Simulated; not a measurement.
# Mending a single-point calculation on GeSe

System: GeSe (P6₃mc, 4 atoms in the cell).
Method of run A: DFT, PBE, plane waves, PAW.

The structure was built on a prototype by a generator. The geometry comes from this level: r2SCAN. Text and figures count atoms from 1; the logs count them from 0 in places.

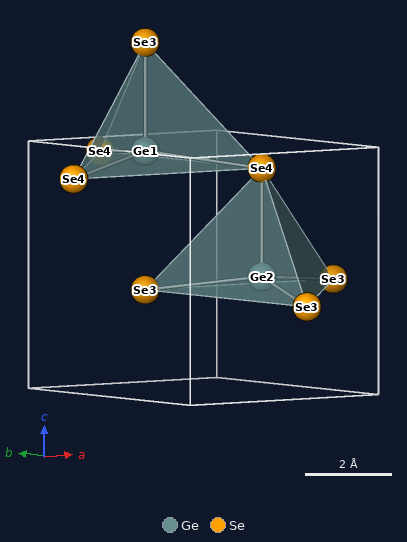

Figure 1. The input geometry (polyhedral view of the cell of the calculation, seen at an oblique angle; polyhedra are completed across the faces of the cell; atoms are numbered from 1 in the order of the input).

### The input, run A
```yaml
crystal:
  lattice:
    - [4.7590846653, 0.0, 0.0]
    - [-2.3795423327, 4.1214882189, 0.0]
    - [0.0, 0.0, 5.8306803792]
  atoms:
    - { symbol: Ge, position: [0.3333333333, 0.6666666667, -0.0317964688] }
    - { symbol: Ge, position: [0.6666666667, 0.3333333333, 0.4682035312] }
    - { symbol: Se, position: [0.3333333333, 0.6666666667, 0.4067964688] }
    - { symbol: Se, position: [0.6666666667, 0.3333333333, 0.9067964688] }
kpoints:
  mp_grid: { grid: [0, 4, 4] }
hamiltonian:
  xc: pbe
scf:
  occupations: { method: fixed }
  n_extra_bands: 5
output:
  forces: true
  stress: true
  eigenvalues: true
```

Command:
```bash
dft run input.yaml --threads 4 --pin off --max-ram 3686MiB --backend cpu --events-out ev --progress --plain --runs-dir out
```

Hardware: 4 threads of Intel Xeon (Sapphire Rapids), 176 GiB of memory available, shared host.

### Output (run A)
```
Error: invalid value for `kpoints.mp_grid.grid`: each dimension must be in 1..=255
```

### Diagnose this run and give a change of the input that cures it.

Some settings of this run were drawn to be unusual or wrong. The program refused the input: “invalid value for `kpoints.mp_grid.grid`: each dimension must be in 1..=255”

A run of the same system that converges differs from this input as follows (lines with − go, lines with + come):
```diff
-  mp_grid: { grid: [0, 4, 4] }
+  mp_grid: { grid: [6, 6, 4] }
```

### Output, shortened to warnings, some set-up lines, iterations and results (run B)
```
Basis set: ecut = 420 eV, 2197 PW (Γ), exchange–correlation on 64×64×80 points (8 copies of the dense FFT grid, shifted against one another)
Symmetry: 12 space group operations
k-points: 21 of 144 (time reversal used)
Initial density: superposition of atomic densities (neutral atoms: chi_scale 0, normalization atom), corrected by the library's trained network
[...]
SCF iter   1: F=—  HF=-19528.615875 eV  |F-HF|=—  |Δ(HF+E_count)|=         —  Δρ=2.75e-3  dr2=1.48e-2  ethr=1.77e-3  ⟨swp⟩=4.2  Hψ=2346  notcnv=0  defer=44
SCF iter   2: F=—  HF=-19528.611919 eV  |F-HF|=—  |Δ(HF+E_count)|=   3.96e-3  Δρ=1.14e-3  dr2=2.26e-3  ethr=2.46e-5  ⟨swp⟩=2.0  Hψ=1131  notcnv=0  defer=61
SCF iter   3: F=—  HF=-19528.612086 eV  |F-HF|=—  |Δ(HF+E_count)|=   1.67e-4  Δρ=4.30e-4  dr2=3.87e-4  ethr=3.77e-6  ⟨swp⟩=2.7  Hψ=1243  notcnv=0  defer=61
SCF iter   4: F=—  HF=-19528.612270 eV  |F-HF|=—  |Δ(HF+E_count)|=   1.85e-4  Δρ=1.74e-4  dr2=7.79e-5  ethr=6.45e-7  ⟨swp⟩=2.0  Hψ=977  notcnv=0  defer=56
SCF iter   5: F=—  HF=-19528.612392 eV  |F-HF|=—  |Δ(HF+E_count)|=   1.22e-4  Δρ=5.52e-5  dr2=6.60e-6  ethr=1.30e-7  ⟨swp⟩=2.0  Hψ=916  notcnv=0  defer=22
SCF iter   6: F=—  HF=-19528.612410 eV  |F-HF|=—  |Δ(HF+E_count)|=   1.80e-5  Δρ=2.09e-5  dr2=4.83e-7  ethr=1.10e-8  ⟨swp⟩=2.0  Hψ=1134  notcnv=0  defer=34
SCF iter   7: F=-19528.612411 eV  HF=-19528.612411 eV  |F-HF|=1.86e-7  |Δ(HF+E_count)|=   1.05e-6  Δρ=8.30e-6  dr2=7.24e-8  ethr=1.67e-10  ⟨swp⟩=9.9  Hψ=3312  notcnv=0
SCF 1 converged in 7 iterations: F = -19528.612411 eV  dr2 = 7.24e-8
SCF converged after 7 iterations
Free energy (F): -19528.612411 eV
Harris-Foulkes:  -19528.612411 eV  (|F-HF|=1.86e-7)
Internal energy: -19528.612411 eV  (E = F + TS)
E sigma→0 (E₀):  -19528.612411 eV
Fermi energy:    6.320577 eV
--- Per-component energies (eV) ---
  E_band       = -1186.483013
  E_kinetic    = 453.613513
  E_local      = -10639.923720  (includes V_loc(G=0)·N_el)
  E_nonlocal   = -364.607547
  E_hartree    = 4926.773482
  E_xc         = -358.098591
  E_vxc        = -322.886300  (∫ρ·V_xc dr)
  E_paw        = -7850.399952  (= ΣΔE_a)
  E_vpaw       = -166.215131  (= ΣTr[D̂ρ^β])
  E_aug_tail   = -0.000542  (compensation charges beyond the density's cutoff)
  E_ewald      = -5695.969054
  E_smearing   = -0.000000  (= −TS)
  E_closure    = 0.000000  (closes the sum)
  Σ components = -19528.612411   (vs F -19528.612411, Δ=0.00e0)
--- Forces (eV/Å), atoms counted from 1 ---
  atom   1  Ge     0.00000000     0.00000000    -0.15745967
  atom   2  Ge    -0.00000000    -0.00000000    -0.15745967
  atom   3  Se     0.00000000     0.00000000     0.15741811
  atom   4  Se    -0.00000000    -0.00000000     0.15741811
  max |Σ_I F_I| component: 8.31e-5 eV/Å
--- Stress (GPa, compression-positive) ---
        0.818009      -0.000000       0.000000
        0.000000       0.818009      -0.000000
        0.000000       0.000000       1.653681
  P = ⅓ Tr σ = 1.0966 GPa (10.966 kbar)
```

### The two runs side by side

| quantity | run A | run B |
| --- | --- | --- |
| outcome | refused | converged |
| free energy per atom (eV) | – | −4882.1531 |
| gap on the mesh (eV) | – | 0.93 |
| pressure (GPa) | – | 1.10 |
| volume per atom (Å³) | – | 28.59 |
| largest force (eV/Å) | – | 0.157 |
| SCF iterations | – | 7 |
| irreducible k-points | – | 21 |
| plane waves at Γ | – | 2197 |
